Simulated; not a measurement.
# MoWS4: further runs on a relaxed guess, part 3 of 3

Aim: for this structure of MoWS4, compute bands, density of states and charges, tighten the relaxation, test it by its phonons and get the carriers' masses.

DFT PBE, scalar-relativistic, plane waves, PAW.

## 5. Phonons on a q mesh

The input, input.yaml:

```yaml
crystal:
  lattice:
    - [3.1865141059, 0.0, 0.0]
    - [-1.5932570529, 2.7596021652, 0.0]
    - [0.0, 0.0, 14.7923866624]
  atoms:
    - { symbol: Mo, position: [0.3333333333, 0.6666666667, 0.0] }
    - { symbol: W, position: [0.6666666667, 0.3333333333, 0.5] }
    - { symbol: S, position: [0.3333333333, 0.6666666667, 0.3937581784] }
    - { symbol: S, position: [0.6666666667, 0.3333333333, 0.8943943357] }
    - { symbol: S, position: [0.3333333333, 0.6666666667, 0.6062418216] }
    - { symbol: S, position: [0.6666666667, 0.3333333333, 0.1056056643] }
basis:
  ecutwfc: 420
kpoints:
  mp_grid: { grid: [12, 12, 2] }
hamiltonian:
  xc: pbe
scf:
  occupations: { method: fixed }
output:
  eigenvalues: true
phonons:
  method: dfpt
  dielectric: true
  rigid_motions: translations
  eigenvectors: true
  qmesh: [3, 3, 1]
  temperatures: { t_max: 1000, t_step: 100 }
  qpath:
    path:
      - [[0.0, 0.0, 0.0], [0.5, 0.0, 0.0], [0.33333333, 0.33333333, 0.0], [0.0, 0.0, 0.0], [0.0, 0.0, 0.5], [0.5, 0.0, 0.5], [0.33333333, 0.33333333, 0.5], [0.0, 0.0, 0.5]]
      - [[0.5, 0.0, 0.5], [0.5, 0.0, 0.0]]
      - [[0.33333333, 0.33333333, 0.5], [0.33333333, 0.33333333, 0.0]]
    npoints: 8
```

Launch:

```console
$ dft run input.yaml --threads 1 --pin off --max-ram 2560MiB --backend cpu --events-out ev --progress --plain --runs-dir out
```

Log:

```text
Warning: phonons: the dynamical matrix that this run interpolates holds no multipole term above the dipole-dipole one, and a site of this crystal is no centre of inversion, so its interpolated transverse optical and acoustic branches and sound speeds can stay off near Gamma, and the density of states and the thermodynamics with them. What a run solves at a wave vector of phonons.qpoints, Gamma apart, where the deck admits one, is free of this, and under fd what a larger phonons.supercell samples
Warning: RAYON_NUM_THREADS=1 ignored (pool sized by the plan → 1); use --threads N
[... 10 set-up lines as earlier in the session ...]
Crystal: 6 atoms, lattice volume = 130.077 Å³
Basis set: ecut = 420 eV, 2581 PW (Γ), exchange–correlation on 48×48×200 points (8 copies of the dense FFT grid, shifted against one another)
Bands: 32, of which v1, the nominal top of the filled ones, is band 26 counted from 1 (25 counted from 0)
[... 1 set-up line as earlier in the session ...]
k-points: 86 of 288 (irreducible under 2 space group operations, time reversal used)
[... 10 set-up lines as earlier in the session ...]
SCF iter   1: F=—  HF=-18954.253310 eV  |F-HF|=—  |Δ(HF+E_count)|=         —  Δρ=5.14e-3  dr2=3.68e-2  ethr=1.77e-3  ⟨swp⟩=5.1  Hψ=11292  notcnv=0  defer=215
preconditioner: auto → Resta (q_TF=auto, 2.342 Å⁻¹)  ε∞=7.0  [insulator: Δε(μ)=1.446 eV  Ē_g=7.963 eV  n_scr=28 (ndim 8)  ℏωp=19.5 eV  f_vac=0.185  ε∞_Penn≈7.0]
SCF iter   2: F=—  HF=-18954.258203 eV  |F-HF|=—  |Δ(HF+E_count)|=   4.89e-3  Δρ=2.77e-3  dr2=5.87e-3  ethr=7.07e-5  ⟨swp⟩=2.0  Hψ=4419  notcnv=0  defer=332
SCF iter   3: F=—  HF=-18954.261588 eV  |F-HF|=—  |Δ(HF+E_count)|=   3.39e-3  Δρ=1.28e-3  dr2=2.52e-3  ethr=1.13e-5  ⟨swp⟩=2.1  Hψ=4019  notcnv=0  defer=344
SCF iter   4: F=—  HF=-18954.262330 eV  |F-HF|=—  |Δ(HF+E_count)|=   7.42e-4  Δρ=3.60e-4  dr2=8.66e-4  ethr=4.85e-6  ⟨swp⟩=2.2  Hψ=3993  notcnv=0  defer=344
SCF iter   5: F=—  HF=-18954.262212 eV  |F-HF|=—  |Δ(HF+E_count)|=   1.19e-4  Δρ=1.98e-4  dr2=3.10e-4  ethr=1.66e-6  ⟨swp⟩=2.0  Hψ=3266  notcnv=0  defer=250
SCF iter   6: F=—  HF=-18954.262089 eV  |F-HF|=—  |Δ(HF+E_count)|=   1.22e-4  Δρ=7.00e-5  dr2=4.29e-5  ethr=5.97e-7  ⟨swp⟩=2.1  Hψ=3635  notcnv=0  defer=194
SCF iter   7: F=—  HF=-18954.262072 eV  |F-HF|=—  |Δ(HF+E_count)|=   1.76e-5  Δρ=2.41e-5  dr2=3.71e-6  ethr=8.25e-8  ⟨swp⟩=2.0  Hψ=3750  notcnv=0  defer=170
SCF iter   8: F=—  HF=-18954.262075 eV  |F-HF|=—  |Δ(HF+E_count)|=   3.53e-6  Δρ=1.16e-5  dr2=8.04e-7  ethr=7.14e-9  ⟨swp⟩=2.0  Hψ=3768  notcnv=0  defer=166
SCF iter   9: F=—  HF=-18954.262075 eV  |F-HF|=—  |Δ(HF+E_count)|=   1.18e-7  Δρ=3.78e-6  dr2=3.52e-8  ethr=1.55e-9  ⟨swp⟩=2.0  Hψ=3836  notcnv=0  defer=166
SCF iter  10: F=—  HF=-18954.262075 eV  |F-HF|=—  |Δ(HF+E_count)|=   2.87e-8  Δρ=8.81e-7  dr2=2.05e-9  ethr=6.76e-11  ⟨swp⟩=2.0  Hψ=4041  notcnv=0  defer=166
SCF iter  11: F=—  HF=-18954.262075 eV  |F-HF|=—  |Δ(HF+E_count)|=   1.65e-9  Δρ=6.26e-7  dr2=1.23e-9  ethr=3.95e-12  ⟨swp⟩=2.0  Hψ=4175  notcnv=0  defer=166
SCF iter  12: F=-18954.262075 eV  HF=-18954.262075 eV  |F-HF|=3.27e-11  |Δ(HF+E_count)|=  1.09e-10  Δρ=1.17e-7  dr2=2.35e-11  ethr=1.00e-12  ⟨swp⟩=13.2  Hψ=20421  notcnv=0
SCF 1 converged in 12 iterations: F = -18954.262075 eV  dr2 = 2.35e-11
DFPT response loops at Γ: preconditioner auto → none (the input reference at scf.mixing.eps_inf says where Resta's filter doesn't serve); β = 0.50; Broyden in place of MSR1
── the response to a field inside a basis, on 12×12×2 k-points: an SCF that follows is theirs, and a resumed run solves both again ──
Bands: 27, of which v1, the nominal top of the filled ones, is band 26 counted from 1 (25 counted from 0)
k-points: 42 of 288 (irreducible under 4 space group operations, time reversal used)
[... 2 set-up lines as earlier in the session ...]
Eigensolver: Dense (42 Hₖ)
SCF iter   1: F=—  HF=-18954.201915 eV  |F-HF|=—  |Δ(HF+E_count)|=         —  Δρ=2.50e-4  dr2=1.88e-5  ethr=1.00e-1
preconditioner: auto → Resta (q_TF=auto, 2.342 Å⁻¹)  ε∞=8.3  [insulator: Δε(μ)=1.453 eV  Ē_g=7.210 eV  n_scr=28 (ndim 8)  ℏωp=19.5 eV  f_vac=0.182  ε∞_Penn≈8.3]
SCF iter   2: F=—  HF=-18954.201929 eV  |F-HF|=—  |Δ(HF+E_count)|=   1.35e-5  Δρ=1.37e-4  dr2=6.22e-6  ethr=3.62e-8
SCF iter   3: F=—  HF=-18954.201935 eV  |F-HF|=—  |Δ(HF+E_count)|=   6.16e-6  Δρ=1.33e-5  dr2=5.49e-7  ethr=1.20e-8
SCF iter   4: F=-18954.201935 eV  HF=-18954.201935 eV  |F-HF|=2.33e-10  |Δ(HF+E_count)|=   4.08e-8  Δρ=6.80e-6  dr2=5.98e-8  ethr=1.06e-9
SCF 1 converged in 4 iterations: F = -18954.201935 eV  dr2 = 5.98e-8
DFPT response loops at Γ: mixed as the last ones told, above
NSCF: frozen V_eff on 38 k-points
NSCF: frozen V_eff on 312 k-points
DFPT response loops at q = (0, 0.3333333333333333, 0) (fractional): mixed as the last ones told, above
NSCF: frozen V_eff on 312 k-points
DFPT response loops at q = (0.3333333333333333, 0.3333333333333333, 0) (fractional): mixed as the last ones told, above
SCF converged after 12 iterations
Free energy (F): -18954.262075 eV
Harris-Foulkes:  -18954.262075 eV  (|F-HF|=3.27e-11)
Internal energy: -18954.262075 eV  (E = F + TS)
E sigma→0 (E₀):  -18954.262075 eV
Fermi energy:    7.930973 eV
--- Per-component energies (eV) ---
  E_band       = -494.144355
  E_kinetic    = 1319.883126
  E_local      = -5580.618900  (includes V_loc(G=0)·N_el)
  E_nonlocal   = 256.310390
  E_hartree    = 2308.622814
  E_xc         = -839.686538
  E_vxc        = -818.677630  (∫ρ·V_xc dr)
  E_paw        = -14164.526150  (= ΣΔE_a)
  E_vpaw       = -288.286813  (= ΣTr[D̂ρ^β])
  E_aug_tail   = -0.000017  (compensation charges beyond the density's cutoff)
  E_ewald      = -2254.246799
  E_smearing   = -0.000000  (= −TS)
  E_closure    = 0.000000  (closes the sum)
  Σ components = -18954.262075   (vs F -18954.262075, Δ=0.00e0)
--- Band table (eV; the first three rows and the last of 86) ---
  k-point 0: bands = ["-66.1382", "-53.2714", "-30.4111", "-30.2618", "-30.2618", "-27.4051", "-27.2024", "-27.2024", "-6.9034", "-6.4689", "-5.2835", "-5.1614", "1.4963", "2.0277", "4.9876", "4.9876", "4.9927", "4.9927", "5.4926", "6.0944", "6.0957", "6.0957", "6.2124", "6.2124", "7.4831", "7.9310", "10.3531", "10.3531", "10.6019", "10.6019", "10.7003", "10.7003"]
  k-point 1: bands = ["-66.1382", "-53.2714", "-30.4110", "-30.2618", "-30.2618", "-27.4051", "-27.2024", "-27.2024", "-6.9032", "-6.4692", "-5.2805", "-5.1642", "1.5075", "2.0108", "4.9877", "4.9877", "4.9927", "4.9927", "5.7069", "5.8247", "6.0957", "6.0957", "6.2124", "6.2124", "7.6500", "7.8267", "10.3531", "10.3531", "10.6020", "10.6020", "10.7003", "10.7003"]
  k-point 2: bands = ["-66.1371", "-53.2690", "-30.4070", "-30.2843", "-30.2670", "-27.4002", "-27.2276", "-27.2082", "-6.7900", "-6.3671", "-5.2415", "-5.1199", "1.6320", "2.1445", "4.6913", "4.7658", "5.0984", "5.0995", "5.1665", "5.4773", "5.9337", "6.0341", "6.3218", "6.5715", "7.4559", "7.8372", "10.2226", "10.3252", "10.4868", "10.5315", "10.5968", "10.6056"]
  k-point 85: bands = ["-66.1218", "-53.2346", "-30.5284", "-30.4013", "-30.3505", "-27.5011", "-27.3569", "-27.3313", "-4.8341", "-4.6434", "-4.5166", "-4.4048", "2.1542", "2.5139", "2.6027", "2.7096", "3.7004", "4.0036", "4.3125", "4.3911", "4.5336", "4.7072", "5.9148", "5.9794", "7.0820", "7.2322", "9.7621", "10.2314", "10.3977", "10.7031", "11.1034", "11.2430"]
--- Phonons (Γ-DFPT): 8 representative perturbations + reference, on 86 of 288 k-points (Σ response iterations 28) ---
  k mesh reduced under 2 symmetry operations, with k and −k counted as one. Each operation leaves every solved perturbation unchanged. A smaller set is not considered because the run solves the response to a homogeneous field
  ASR residual: 1.428e-4 → 0.000e0 eV/Å²; symmetrization residual: 1.410e-5 eV/Å²
  ASR residual per site (eV/Å²): 1.50e-5 3.35e-5 9.66e-5 1.43e-4 9.66e-5 1.43e-4
  Γ frequencies (cm⁻¹): 0.00 0.00 0.00 3.93 3.93 8.46 276.12 276.12 286.63 286.63 344.38 344.38 372.77 372.77 396.67 406.65 425.72 457.74
  ε∞ (high-frequency dielectric tensor):
       12.241304     0.000000     0.000000
        0.000000    12.241304     0.000000
        0.000000     0.000000     3.297548
  ε⁰ (static dielectric tensor: ions relaxed, cell fixed):
       12.328042     0.000000    -0.000000
        0.000000    12.328042    -0.000000
       -0.000000    -0.000000     3.301984
  ε⁰ − ε∞ (ionic part):
        0.086738     0.000000    -0.000000
        0.000000     0.086738    -0.000000
       -0.000000    -0.000000     0.004436
  softest optical mode at Γ: 3.93 cm⁻¹; the repairs (sum rule, projections) moved no ω² at Γ by more than (1.83 cm⁻¹)²
  Born effective charges Z* (e; rows j = field, columns β = displacement):
    site 0:
        -0.99340   -0.00000    0.00000
        -0.00000   -0.99340    0.00000
        -0.00000    0.00000   -0.24216
    site 1:
        -0.49973   -0.00000    0.00000
        -0.00000   -0.49973    0.00000
        -0.00000    0.00000   -0.17277
    site 2:
         0.24961    0.00000   -0.00000
         0.00000    0.24961    0.00000
        -0.00000    0.00000    0.08510
    site 3:
         0.49695    0.00000    0.00000
         0.00000    0.49695   -0.00000
         0.00000   -0.00000    0.12237
    site 4:
         0.24961    0.00000    0.00000
         0.00000    0.24961   -0.00000
         0.00000   -0.00000    0.08510
    site 5:
         0.49695    0.00000   -0.00000
         0.00000    0.49695    0.00000
        -0.00000    0.00000    0.12237
  Z* charge neutrality: 3.455e-3 e pre-enforcement
  solved inside a basis spanned on kpoints, on 12×12×2 k-points, its susceptibility summed on 20×20×4: ε∞ is read to err by 5.8e-2, Z* by 1.6e-2 e (field_mesh: kpoints solves on kpoints); Z* is corrected for what the basis lacks
  optical modes at Γ without the LO–TO term, one row a degenerate level:
      ω (cm⁻¹)  modes    IR ((D/Å)²/amu)
          3.93      2             0.0000
          8.46      1             0.0000
        276.12      2             0.0000
        286.63      2             0.0000
        344.38      2             0.2424
        372.77      2             1.1851
        396.67      1             0.0000
        406.65      1             0.0000
        425.72      1             0.0144
        457.74      1             0.0354
  optical modes at Γ + LO–TO along q̂ = [1.0000, 0.0000, 0.0000]:
      ω (cm⁻¹)  modes    IR ((D/Å)²/amu)
          3.93      1             0.0000
          3.93      1             0.0000
          8.46      1             0.0000
        276.12      2             0.0000
        286.63      2             0.0000
        344.38      1             0.1212
        344.61      1             0.1122
        372.77      1             0.5925
        373.84      1             0.6016
        396.67      1             0.0000
        406.65      1             0.0000
        425.72      1             0.0144
        457.74      1             0.0354
  optical modes at Γ + LO–TO along q̂ = [0.0000, 1.0000, 0.0000]:
      ω (cm⁻¹)  modes    IR ((D/Å)²/amu)
          3.93      1             0.0000
          3.93      1             0.0000
          8.46      1             0.0000
        276.12      2             0.0000
        286.63      2             0.0000
        344.38      1             0.1212
        344.61      1             0.1122
        372.77      1             0.5925
        373.84      1             0.6016
        396.67      1             0.0000
        406.65      1             0.0000
        425.72      1             0.0144
        457.74      1             0.0354
  optical modes at Γ + LO–TO along q̂ = [0.0000, 0.0000, 1.0000]:
      ω (cm⁻¹)  modes    IR ((D/Å)²/amu)
          3.93      2             0.0000
          8.46      1             0.0000
        276.12      2             0.0000
        286.63      2             0.0000
        344.38      2             0.2424
        372.77      2             1.1851
        396.67      1             0.0000
        406.65      1             0.0000
        425.81      1             0.0142
        457.94      1             0.0356
--- Phonons (arbitrary-q DFPT): 3 irreducible q on the 3×3×1 mesh ---
  q = [0.0000, 0.0000, 0.0000] (star 1, of the zone-centre solve; hermiticity 8.89e-7, symmetrization 1.05e-7): -0.00 0.00 0.00 3.93 3.93 8.46 276.12 276.12 286.63 286.63 344.38 344.38 372.77 372.77 396.67 406.65 425.72 457.74
  q = [0.0000, 0.3333, 0.0000] (star 6, 12 solved perturbations on 156 of 288 k-point pairs; hermiticity 7.38e-7, symmetrization 1.27e-10): 106.51 112.92 125.76 133.42 159.97 207.11 292.17 306.45 324.79 334.14 338.83 343.39 350.23 359.09 363.89 389.71 396.69 397.87
  q = [0.3333, 0.3333, 0.0000] (star 2, 8 solved perturbations in 872 linear systems a pass and spin channel, the states on 156 of 288 k-point pairs; hermiticity 5.43e-7, symmetrization 6.28e-8): 139.82 145.13 177.52 178.57 181.08 229.89 309.86 324.77 326.77 327.23 341.10 343.96 345.51 350.40 360.09 367.28 381.56 382.00
  sum rule: each row above includes the acoustic sum rule's correction from the zone centre's row sums; it moved no ω² by more than (1.10 cm⁻¹)²
  mesh force constants: q→R imaginary residual 1.69e-16; ASR residual 1.428e-4 → 0.000e0 eV/Å²; symmetrization residual 1.066e-14 eV/Å²
  interpolated dispersion: 76 rows × 18 modes
  density of states and harmonic sums: on the 24×24×5 q-mesh, interpolated from the force constants of a 3×3×1 supercell (with the dipole–dipole term)
  largest difference from the sums on the solved wave vectors: F 2.71e-2 eV, S 5.58e-5 and C_V 2.86e-5 eV/K
  zero-point energy: 0.310922 eV/cell   skipped modes (ω ≤ 0): 3   left out of the sums: 5.79e-5 of the cell's modes: C_V's classical limit lies that fraction below 3 k_B per atom; for a crystal, a wire or a layer, F and S can be off by more, and a phonons.interpolated_qmesh denser along its periods is the remedy for the sampling
```

Run time: 14 min. Hardware: 1 thread of Intel Xeon 6975P-C (Granite Rapids), shared host; peak memory 1.8 GiB.

Frequencies at the path's corners, from the force constants of the 3×3×1 mesh (cm⁻¹):

```
point                                                              frequencies
    M  131 138 157 165 172 227 299 314 319 330 333 344 353 358 359 376 391 394
    K  140 145 178 179 181 230 310 325 327 327 341 344 346 350 360 367 382 382
    A          ≈0 ≈0 ≈0 ≈0 5 7 276 276 287 287 344 344 373 373 397 407 426 458
    L  131 138 157 165 172 227 299 314 319 330 333 344 353 358 359 376 391 394
    H  140 145 178 179 181 230 310 325 327 327 341 344 346 350 360 367 382 382
```

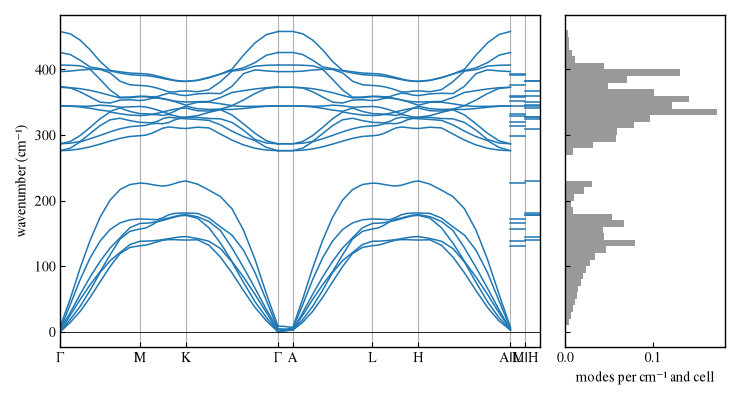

Phonon dispersion and density of states; imaginary frequencies are drawn below zero; the LO field is included.

phthermo.tsv, divided by the number of atoms:

| T (K) | F_vib (meV) | S (k_B) | C_V (k_B) |
| --- | --- | --- | --- |
| 0 | 51.8 | 0.00 | 0.00 |
| 100 | 49.8 | 0.66 | 1.07 |
| 200 | 39.3 | 1.77 | 2.13 |
| 300 | 19.7 | 2.73 | 2.55 |
| 400 | -7.2 | 3.49 | 2.73 |
| 500 | -40.1 | 4.11 | 2.82 |
| 600 | -77.8 | 4.63 | 2.88 |
| 700 | -119.7 | 5.08 | 2.91 |
| 800 | -165.1 | 5.47 | 2.93 |
| 900 | -213.8 | 5.81 | 2.94 |
| 1000 | -265.2 | 6.12 | 2.95 |

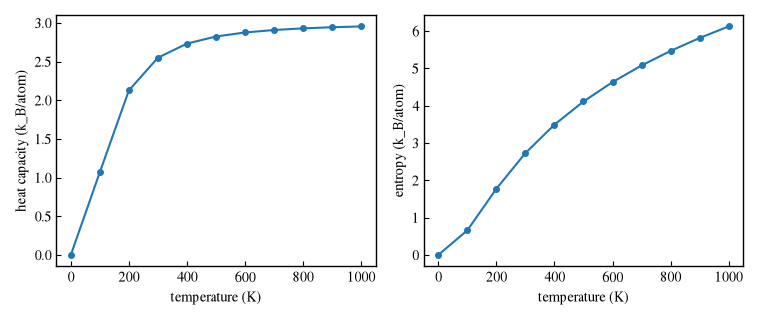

Harmonic heat capacity and entropy; the classical limit of the heat capacity is 3 k_B.

## 6. Seeking the band edges over the whole zone

The input, input.yaml:

```yaml
crystal:
  lattice:
    - [3.1865141059, 0.0, 0.0]
    - [-1.5932570529, 2.7596021652, 0.0]
    - [0.0, 0.0, 14.7923866624]
  atoms:
    - { symbol: Mo, position: [0.3333333333, 0.6666666667, 0.0] }
    - { symbol: W, position: [0.6666666667, 0.3333333333, 0.5] }
    - { symbol: S, position: [0.3333333333, 0.6666666667, 0.3937581784] }
    - { symbol: S, position: [0.6666666667, 0.3333333333, 0.8943943357] }
    - { symbol: S, position: [0.3333333333, 0.6666666667, 0.6062418216] }
    - { symbol: S, position: [0.6666666667, 0.3333333333, 0.1056056643] }
basis:
  ecutwfc: 420
kpoints:
  mp_grid: { grid: [12, 12, 2] }
  band_path: { path: [VBM, CBM], npoints: 2 }
hamiltonian:
  xc: pbe
scf:
  occupations: { method: gaussian, width: 0.02 }
output:
  forces: false
  stress: false
  eigenvalues: true
checkpoint:
  read: start.run
  write: ck
  compress: false
  write_wavefunctions: false
  write_every: 100000
```

Launch:

```console
$ dft run input.yaml --threads 1 --pin off --max-ram 2560MiB --backend cpu --events-out ev --progress --plain --runs-dir out
```

Log, shortened:

```text
[...]
SCF converged after 3 iterations
Free energy (F): -18954.262082 eV
[...]
E sigma→0 (E₀):  -18954.262082 eV
Fermi energy:    8.591574 eV
[...]
--- Band table (eV; the first three rows and the last of 38) ---
[...]
```

Run time: 14 s. Hardware: 1 thread of Intel Xeon 6975P-C (Granite Rapids), shared host; peak memory 0.47 GiB.

start.run is the saved state of the run that this one goes on from.

## 7. Eigenvalues a small step from each edge

Changes to input.yaml since step 6:

```diff
@@ -16,3 +16,2 @@
   mp_grid: { grid: [12, 12, 2] }
-  band_path: { path: [VBM, CBM], npoints: 2 }
 hamiltonian:
@@ -25,2 +24,35 @@
   eigenvalues: true
+  eigenstates:
+    kpoints:
+      - [0.0, 0.0, 0.0]
+      - [0.010142989, -0.005071495, 0.0]
+      - [-0.010142989, 0.005071495, 0.0]
+      - [0.0, 0.008784087, 0.0]
+      - [0.0, -0.008784087, 0.0]
+      - [0.0, 0.0, 0.047085629]
+      - [0.0, 0.0, -0.047085629]
+      - [0.007172177, 0.002625199, 0.0]
+      - [-0.007172177, -0.002625199, 0.0]
+      - [0.007172177, -0.003586088, 0.033294568]
+      - [-0.007172177, 0.003586088, -0.033294568]
+      - [0.0, 0.006211287, 0.033294568]
+      - [0.0, -0.006211287, -0.033294568]
+      - [0.005856058, 0.002143466, 0.027184901]
+      - [-0.005856058, -0.002143466, -0.027184901]
+      - [0.333333, 0.333333, -0.002604]
+      - [0.343475989, 0.328261505, -0.002604]
+      - [0.323190011, 0.338404495, -0.002604]
+      - [0.333333, 0.342117087, -0.002604]
+      - [0.333333, 0.324548913, -0.002604]
+      - [0.333333, 0.333333, 0.044481629]
+      - [0.333333, 0.333333, -0.049689629]
+      - [0.340505177, 0.335958199, -0.002604]
+      - [0.326160823, 0.330707801, -0.002604]
+      - [0.340505177, 0.329746912, 0.030690568]
+      - [0.326160823, 0.336919088, -0.035898568]
+      - [0.333333, 0.339544287, 0.030690568]
+      - [0.333333, 0.327121713, -0.035898568]
+      - [0.339189058, 0.335476466, 0.024580901]
+      - [0.327476942, 0.331189534, -0.029788901]
+    e_range: [-2.821604, 2.821604]
 checkpoint:
```

Launch:

```console
$ dft run input.yaml --threads 1 --pin off --max-ram 2560MiB --backend cpu --events-out ev --progress --plain --runs-dir out
```

Log, shortened:

```text
[...]
NSCF: frozen V_eff on 30 k-points
SCF converged after 3 iterations
Free energy (F): -18954.262082 eV
[...]
E sigma→0 (E₀):  -18954.262082 eV
Fermi energy:    8.591574 eV
[...]
--- Band table (eV; the first three rows and the last of 38) ---
[...]
```

Wall time 9.8 s (1 thread of Intel Xeon 6975P-C (Granite Rapids), shared host); peak memory 0.47 GiB.

The search puts the valence top at k = (0.000, 0.000, 0.000) and the conduction bottom at (0.333, 0.333, -0.003), 1.32 eV apart.

Effective masses from the curvature, by central differences over 0.02 1/Å, in electron masses along Cartesian directions (n/a: flat, of the wrong sign, or not an extremum):

| carrier | band | x | y | z | [110] | [101] | [011] | [111] |
| --- | --- | --- | --- | --- | --- | --- | --- | --- |
| hole | 26 | 1.59 | 1.59 | 1.02 | 1.59 | 1.24 | 1.24 | 1.34 |
| electron | 27 | 0.45 | 0.45 | n/a | 0.45 | 0.89 | 0.89 | 0.67 |

Spin-orbit coupling is left out. With atoms this heavy it can split or remix the bands at the edges, so these masses can change.

## 8. What came out

What follows sums up all 3 parts.

| quantity | value |
| --- | --- |
| gap | 1.32 eV, indirect on the path |
| Bader charges | Mo +1.24, W +1.38, S -0.69 to -0.62 e |
| highest frequency on the q mesh (Γ without the LO field) | 458 cm⁻¹ |
| zero-point energy | 51.8 meV/atom |
| S and C_V at 300 K | 2.73 and 2.55 k_B/atom |
| gap over the zone | 1.32 eV, indirect |
| valence top, conduction bottom (fractional k) | (0.000, 0.000, 0.000), (0.333, 0.333, -0.003) |
| hole masses | 1.02 to 1.59 m0 along the directions sampled |
| electron masses | 0.45 to 0.89 m0 along the directions sampled, bands without a fitted extremum left out |

It has a gap of 1.32 eV, with the valence top at Γ and the conduction bottom at K on the path. Of the projected weight, the top eV of the valence band is W 5d (38 %) and Mo 4d (30 %), and the lowest eV of the conduction band Mo 4d (49 %) and S 3p (33 %). Bader charges reach 1.4 e, yet ELF peaks on the S–W line (0.87): the bond is polar, with a covalent part. No mode on the 3×3×1 mesh is imaginary. The q mesh is coarse, so values between its points are rough. At 300 K the heat capacity has reached 85 % of the Dulong–Petit value. Electron masses come out at 0.45 to 0.89 and hole masses at 1.02 to 1.59 m0. These cover the sampled directions only, and leave out those where a band is flat or has no extremum. These runs have no spin-orbit coupling; with W it would split and shift bands. Layers here are held mostly by dispersion, which this level lacks, so their spacing and the stiffness across them are unreliable there.
